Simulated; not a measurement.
System: MnO2.

Input file:

```
crystal:
  lattice:
    - [4.4327743692, 0.0, 0.0]
    - [0.0, 4.4327743692, 0.0]
    - [0.0, 0.0, 5.7327951844]
  atoms:
    - { symbol: Mn, position: [0.5, 0.5, 0.2516120033], spin: 4.0 }
    - { symbol: Mn, position: [1.0, 1.0, -0.0016120033], spin: 4.0 }
    - { symbol: O, position: [0.694343765, 0.694343765, -0.0004705934] }
    - { symbol: O, position: [0.805656235, 0.194343765, 0.2504705934] }
    - { symbol: O, position: [0.305656235, 0.305656235, -0.0004705934] }
    - { symbol: O, position: [0.194343765, 0.805656235, 0.2504705934] }
    - { symbol: Mn, position: [0.5, 0.5, 0.7516120033], spin: -4.0 }
    - { symbol: Mn, position: [1.0, 1.0, 0.4983879967], spin: -4.0 }
    - { symbol: O, position: [0.694343765, 0.694343765, 0.4995294066] }
    - { symbol: O, position: [0.805656235, 0.194343765, 0.7504705934] }
    - { symbol: O, position: [0.305656235, 0.305656235, 0.4995294066] }
    - { symbol: O, position: [0.194343765, 0.805656235, 0.7504705934] }
basis:
  ecutwfc: 420
kpoints:
  mp_grid: { grid: [8, 8, 5] }
  band_path:
    path:
      - [[0.0, 0.0, 0.0], [0.5, 0.0, 0.0], [0.5, -0.5, 0.0], [0.0, 0.0, 0.0], [0.0, 0.0, 1.0], [0.5, 0.0, 1.0], [0.5, -0.5, 1.0], [0.0, 0.0, 1.0]]
      - [[0.5, 0.0, 0.0], [0.5, 0.0, 1.0]]
      - [[0.5, -0.5, 0.0], [0.5, -0.5, 1.0]]
    npoints: 10
hamiltonian:
  xc: pbe
  hubbard: { sites: [{ species: Mn, l: d, u_eff: 3.9 }] }
scf:
  occupations: { method: gaussian, width: 0.1 }
  n_extra_bands: 30
output:
  forces: true
  stress: true
  eigenvalues: true
  populations: true
  dos: { projected: true, de: 0.02, nscf_kmesh: { grid: [12, 12, 8] } }
  bader: false
  write_density: true
  write_potential: true
  elf: true
  volumetric_format: npy
magnetization:
  spin_polarized: true
```

Command:

```sh
dft run input.yaml --threads 1 --pin off --max-ram 2560MiB --backend cpu --events-out ev --progress --plain --runs-dir out
```

Below, planes, directions and counts refer to the conventional cell (a = 4.43 Å, b = 4.43 Å, c = 5.73 Å, α = 90.00°, β = 90.00°, γ = 90.00°).

Space group P-42₁m; a cell that goes back to a database of computed crystals (as listed there, or changed since), not necessarily the ambient phase; a generated structure, not necessarily the stable one; computed pressure about 6 GPa in this cell; the SCF solution may not be the lowest one; Hubbard U of 3.9 eV on Mn d only; the program warned that another magnetic order may lie lower; spin-polarised.

All numbers below come from an electronic-structure code, DFT PBE+U, scalar-relativistic, plane waves, PAW.

> What can the converged valence pseudo-density, electron localisation function and spin density tell about the bonding?

Mn–O (1.87 Å): ρ at the midpoint is about 0.85 e/Å³; the ELF peaks at about 0.80 in the valence shell of O, 0.6 Å from its nucleus, and is about 0.25 at the midpoint (no shared electron pair shows on this line).
Mn–O (1.89 Å): ρ at the midpoint is about 0.81 e/Å³; the ELF peaks at about 0.80 in the valence shell of O, 0.6 Å from its nucleus, and is about 0.25 at the midpoint: no localised pair shows between them.
The largest spin moments sit on Mn: +2.5 μB (×2) and −2.5 μB (×2) in one cell of 12 atoms: antiferromagnetic in this solution, which needn't be the ground state, with every nearest magnetic neighbour opposed. The cell of the calculation (12 atoms) carries 0.0 μB of net spin moment.

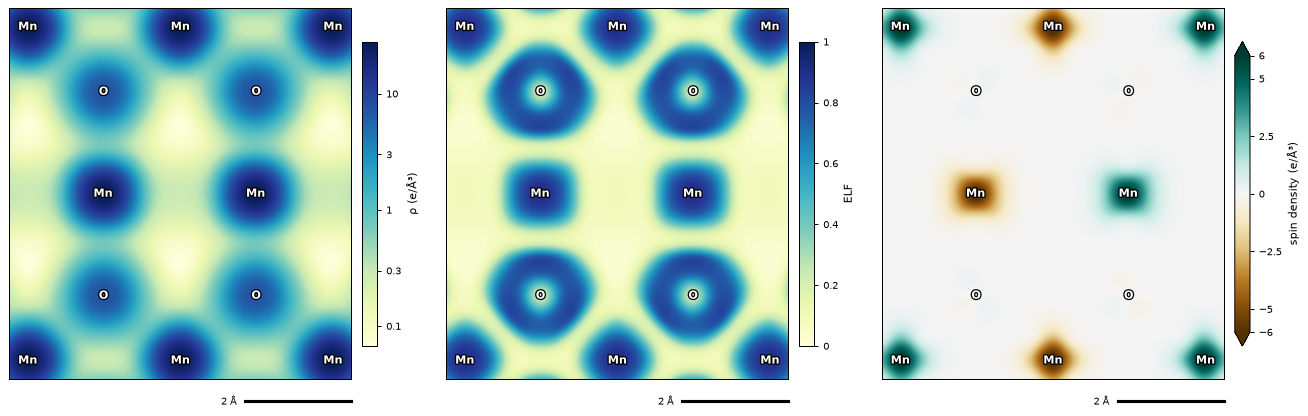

Computed valence pseudo-density, electron localisation function and spin density on the (11̄0) plane of the conventional cell, in this order. 

In a PAW calculation such maps are meaningful between the atoms, not at the nuclei.

The PBE+U single point behind this (12 atoms in its input) took 6.3 min of wall time on one thread of Arm Neoverse V1, with a peak memory of 1.7 GiB. The host was shared, so the time is rough. The program was a development build.
